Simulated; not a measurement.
Run report: RbLaS₂, geometry relaxation (part 2 of 2)

The same run, continued: RbLaS₂ (R-3m, 4 atoms in the cell); DFT PBEsol, scalar-relativistic, plane waves, PAW, no spin polarisation; cutoff 420 eV, 9×9×9 k-mesh, Gaussian smearing of 0.02 eV. The structure was built on a prototype by a generator; it need not be a known phase.

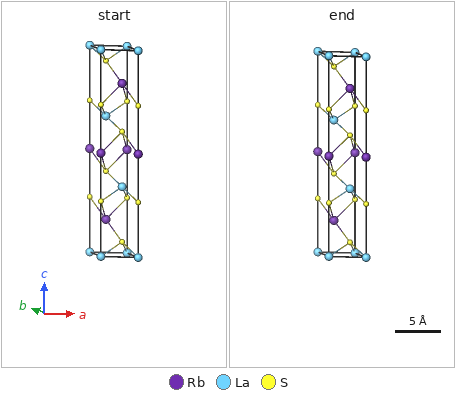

*Before (left) and after (right) the relaxation, at one scale (ball-and-stick view of the cell 3 times as large as that of the calculation, set on its symmetry axes, seen slightly off an axis).*

The largest moves relative to the cell, 0.006 Å, are those of S3 and S4. La and Rb stay in place. The drawn cell changes as follows: a = b 4.282 → 4.268 Å (−0.3 %), c 23.316 → 22.621 Å (−3.0 %); the volume changes by −3.6 %. Among the contacts that change: Rb1–S3 3.399 → 3.350 Å, La2–S3 2.920 → 2.885 Å. The space group stays R-3m (No. 166). Over 3 geometry steps the energy falls by 7.8 meV per atom. The largest force component goes from 0.21 to 0.0013 eV/Å. Pressure: −1.66 GPa at the start and 0.00 GPa at the end. A last SCF at the same geometry on a re-selected plane-wave basis shifts the energy by +0.0 meV per atom. (Atoms are counted from 1 in the order of the input.)

```
basis re-selected at this cell: Δ(F+E_penalty+E_count) = +5.703e-5 eV, ΔP = +0.000 GPa vs the last step (what re-selecting the basis moved, of the pressure what is left beyond the Pulay correction that the steps carried, after the strain that the cell walked since its last selection, with what the two solves' SCF thresholds leave and, on support functions, any second-order correction that the steps lacked; it is no measure of the basis error at this ecutwfc). The dense FFT grid was sized anew with the basis: this SCF ran on 30×54×30 points, the steps before it on 30×60×30, so part of this shift can come from that change (see relax.cell in the input reference). This SCF's stress stands 6.57e-3 GPa from its target on what of the cell is left free (relax.cell.stress_tol is 5.00e-2 GPa) and its largest allowed force component is 1.29e-3 eV/Å (relax.f_tol is 5.00e-3 eV/Å): within both
SCF converged after 6 iterations
Free energy (F): -11155.674990 eV
Harris-Foulkes:  -11155.674990 eV  (|F-HF|=3.64e-12)
Internal energy: -11155.674990 eV  (E = F + TS)
E sigma→0 (E₀):  -11155.674990 eV
Fermi energy:    6.678688 eV
--- Per-component energies (eV) ---
  E_band       = -135.919763
  E_kinetic    = 599.408756
  E_local      = -1201.577818  (includes V_loc(G=0)·N_el)
  E_nonlocal   = 330.007593
  E_hartree    = 355.320058
  E_xc         = -461.254611
  E_vxc        = -460.051402  (∫ρ·V_xc dr)
  E_paw        = -9067.309196  (= ΣΔE_a)
  E_vpaw       = -114.347000  (= ΣTr[D̂ρ^β])
  E_aug_tail   = 0.000002  (compensation charges beyond the density's cutoff)
  E_ewald      = -1710.686851
  E_core_change = 0.417079  (= ΣΔE_core)
  E_smearing   = -0.000000  (= −TS)
  E_closure    = 0.000000  (closes the sum)
  Σ components = -11155.674990   (vs F -11155.674990, Δ=0.00e0)
--- Forces (eV/Å), atoms counted from 1 ---
  atom   1  Rb    -0.00000000     0.00000000     0.00000000
  atom   2  La    -0.00000000    -0.00000000    -0.00000000
  atom   3  S      0.00000000     0.00000000    -0.00129152
  atom   4  S      0.00000000    -0.00000000     0.00129152
  max |Σ_I F_I| component: 1.09e-30 eV/Å
--- Stress (GPa, compression-positive) ---
       -0.006570       0.000000      -0.000000
        0.000000      -0.006570      -0.000000
       -0.000000      -0.000000       0.006227
  P = ⅓ Tr σ = -0.0023 GPa (-0.023 kbar)
--- Band table (eV; the first three rows and the last of 85) ---
  k-point 0: bands = ["-25.3663", "-19.9216", "-9.4600", "-8.9482", "-8.9482", "-5.2050", "-4.8117", "-3.9376", "-3.9376", "-3.4529", "3.1849", "3.9357", "3.9357", "5.2113", "5.4049", "5.4049", "9.1438", "9.1498", "9.1498", "9.2119"]
  k-point 1: bands = ["-25.3621", "-19.9184", "-9.4309", "-9.0465", "-8.9618", "-5.1134", "-4.8158", "-3.9569", "-3.9487", "-3.5221", "3.3283", "3.9489", "3.9964", "5.0551", "5.2429", "5.3274", "8.8439", "9.1867", "9.3119", "9.3761"]
  k-point 2: bands = ["-25.3514", "-19.9102", "-9.3668", "-9.2604", "-8.9958", "-4.9658", "-4.8175", "-3.9767", "-3.9739", "-3.6620", "3.5937", "3.9967", "4.1320", "4.4760", "5.1767", "5.2879", "8.6284", "9.2062", "9.2551", "9.3852"]
  k-point 84: bands = ["-25.3621", "-19.9185", "-9.4248", "-9.0473", "-8.9618", "-5.3542", "-4.4546", "-3.9487", "-3.9158", "-3.6957", "3.6746", "3.7843", "4.0340", "4.8392", "5.1056", "5.2531", "8.7010", "9.2212", "9.2896", "9.3785"]
--- Relaxed structure (4 steps of the walk, 4 accepted, 1 SCFs on fresh bases) ---
  F+E_penalty+E_count = -11155.67498960 eV   max|allowed force component| = 1.292e-3 eV/Å   (the final SCF, on the basis selected at the relaxed cell)
  cell:  # Å, volume = 118.9518 Å³
    - [2.1339902679425964, 1.232059854027668, 7.540418419947535]
    - [-2.1339902679425964, 1.232059854027668, 7.540418419947535]
    - [6.194807608550261e-33, -2.4641197129064305, 7.540418419154895]
  atoms:
    - { symbol: Rb, position: [0.5, 0.5, 0.49999999999999994] }
    - { symbol: La, position: [6.807394117872589e-30, 6.807741321323354e-30, -1.361573017904108e-29] }
    - { symbol: S, position: [0.26697677058077834, 0.26697677058077834, 0.2669767705807784] }
    - { symbol: S, position: [0.7330232294192215, 0.7330232294192215, 0.7330232294192216] }
```

## Trajectory as extended XYZ (Å, eV, eV/Å), 5 frames, from step=1 to step=5
```
4
Lattice="2.1408 1.2360 7.7719 -2.1408 1.2360 7.7719 0.0000 -2.4720 7.7719" Properties=species:S:1:pos:R:3:forces:R:3 step=1 energy=-11155.64381 pressure_GPa=-1.66
Rb    0.0000    0.0000   11.6578    0.0000   0.0000   0.0000
La    0.0000    0.0000    0.0000    0.0000   0.0000   0.0000
S     0.0000    0.0000    6.2183    0.0000   0.0000   0.2088
S     0.0000    0.0000   17.0973    0.0000   0.0000  -0.2088
4
Lattice="2.1286 1.2289 7.5269 -2.1286 1.2289 7.5269 0.0000 -2.4579 7.5269" Properties=species:S:1:pos:R:3:forces:R:3 step=2 energy=-11155.65262 pressure_GPa=1.07
Rb    0.0000    0.0000   11.2903    0.0000   0.0000   0.0000
La    0.0000    0.0000    0.0000    0.0000   0.0000   0.0000
S     0.0000    0.0000    6.0799    0.0000   0.0000  -0.3841
S     0.0000    0.0000   16.5007    0.0000   0.0000   0.3841
4
Lattice="2.1300 1.2298 7.5356 -2.1300 1.2298 7.5356 0.0000 -2.4595 7.5356" Properties=species:S:1:pos:R:3:forces:R:3 step=3 energy=-11155.67466 pressure_GPa=0.13
Rb    0.0000    0.0000   11.3034    0.0000   0.0000   0.0000
La    0.0000    0.0000    0.0000    0.0000   0.0000   0.0000
S     0.0000    0.0000    6.0283    0.0000   0.0000   0.0257
S     0.0000    0.0000   16.5786    0.0000   0.0000  -0.0257
4
Lattice="2.1340 1.2321 7.5404 -2.1340 1.2321 7.5404 0.0000 -2.4641 7.5404" Properties=species:S:1:pos:R:3:forces:R:3 step=4 energy=-11155.67505 pressure_GPa=-0.00
Rb    0.0000    0.0000   11.3106    0.0000   0.0000   0.0000
La    0.0000    0.0000    0.0000    0.0000   0.0000   0.0000
S     0.0000    0.0000    6.0393    0.0000   0.0000  -0.0013
S     0.0000    0.0000   16.5819    0.0000   0.0000   0.0013
4
Lattice="2.1340 1.2321 7.5404 -2.1340 1.2321 7.5404 0.0000 -2.4641 7.5404" Properties=species:S:1:pos:R:3:forces:R:3 step=5 energy=-11155.67499 pressure_GPa=-0.00
Rb    0.0000    0.0000   11.3106    0.0000   0.0000   0.0000
La    0.0000    0.0000    0.0000    0.0000   0.0000   0.0000
S     0.0000    0.0000    6.0393    0.0000   0.0000  -0.0013
S     0.0000    0.0000   16.5819    0.0000   0.0000   0.0013
```

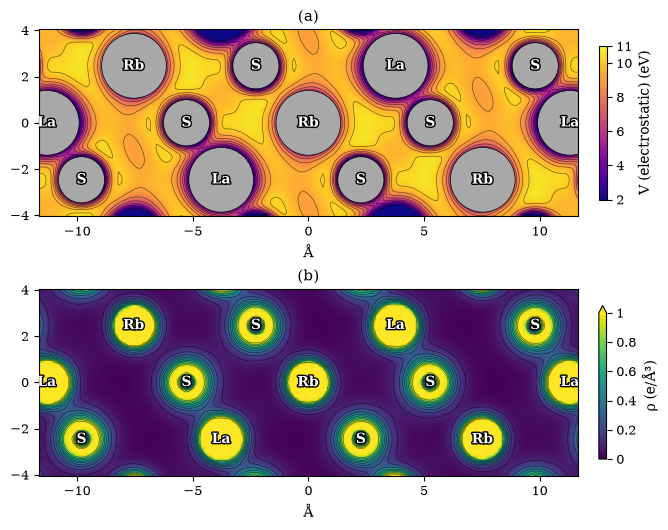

*(a) electrostatic potential (local pseudopotential plus Hartree) felt by an electron; (b) valence electron density on the (110) plane of the conventional cell. Grey discs, where drawn, cover atomic cores.*

The section cuts through Rb, La and S sites. La–S (2.89 Å): the density is about 0.28 e/Å³ at the midpoint. Rb–S (3.35 Å): ρ is about 0.09 e/Å³ halfway. Away from the nuclei the density in this plane falls to 0.008 e/Å³ at its lowest. Outside the cores the potential energy rises away from the atoms and is highest about 1.8 Å from the nearest atoms; outside the discs it spans about 8 eV, and its zero is arbitrary. In a PAW calculation such maps are meaningful between the atoms, not at the nuclei.

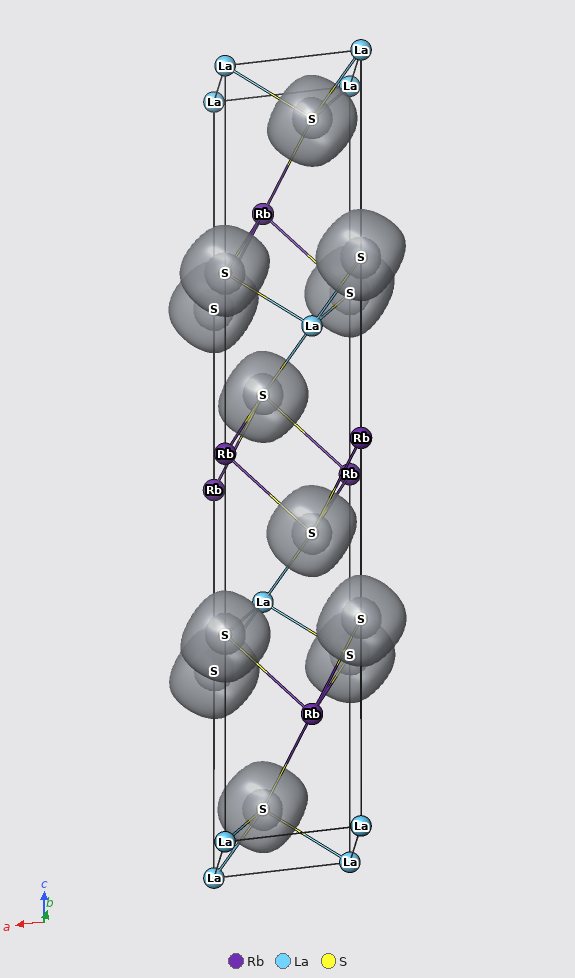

*Isosurface of the electron localisation function at 0.75 (grey), seen at an oblique angle. Core shells and regions of very low density are left out. Sticks mark near contacts. The outline is the cell set on symmetry axes.*

Along the contacts the grid gives the following. La–S (2.89 Å): the ELF peaks at about 0.85 in the valence shell of S, 0.8 Å from its nucleus, and drops to about 0.20 between the two atoms. Rb–S (3.35 Å): the ELF peaks at about 0.85 in the valence shell of S, 0.9 Å from its nucleus, and drops to about 0.05 between the two atoms (a largely ionic contact).

The run was set up as follows.

## The input
```yaml
crystal:
  lattice:
    - [2.14078687, 1.23598387, 7.77187325]
    - [-2.14078687, 1.23598387, 7.77187325]
    - [0.0, -2.47196775, 7.77187325]
  atoms:
    - { symbol: Rb, position: [0.5, 0.5, 0.5] }
    - { symbol: La, position: [0.0, 0.0, 0.0] }
    - { symbol: S, position: [0.2667, 0.2667, 0.2667] }
    - { symbol: S, position: [0.7333, 0.7333, 0.7333] }
basis:
  ecutwfc: 420
kpoints:
  mp_grid: { grid: [9, 9, 9] }
hamiltonian:
  xc: pbesol
scf:
  occupations: { method: gaussian, width: 0.02 }
output:
  forces: true
  stress: true
  eigenvalues: true
  write_density: true
  write_potential: true
  elf: true
  volumetric_format: npy
relax:
  adjacent_minimum: "off"
  f_tol: 0.005
  max_steps: 80
  cell: { stress_tol: 0.05 }
```

Launch command:
```bash
dft run input.yaml --threads 8 --pin off --max-ram 14336MiB --backend cpu --events-out ev --progress --plain --runs-dir out
```

## Summary

```tsv
quantity	value
outcome	converged
space group (tolerance 0.01 Å)	R-3m (166)
electrons treated	32
free energy	−11155.6750 eV
Fermi energy	6.679 eV
gap on the k-point mesh	2.55 eV
pressure	0.00 GPa
final volume	118.95 Å³
largest force (length of the vector) at the end	0.001 eV/Å
final cell	a = 7.933 Å, b = 7.933 Å, c = 7.933 Å, α = 31.21°, β = 31.21°, γ = 31.21°
hardware	8 threads of Arm Neoverse V2, 24 GiB of memory available, shared host
wall time	15 s (CPU time 74 s)
peak memory	0.68 GiB
```
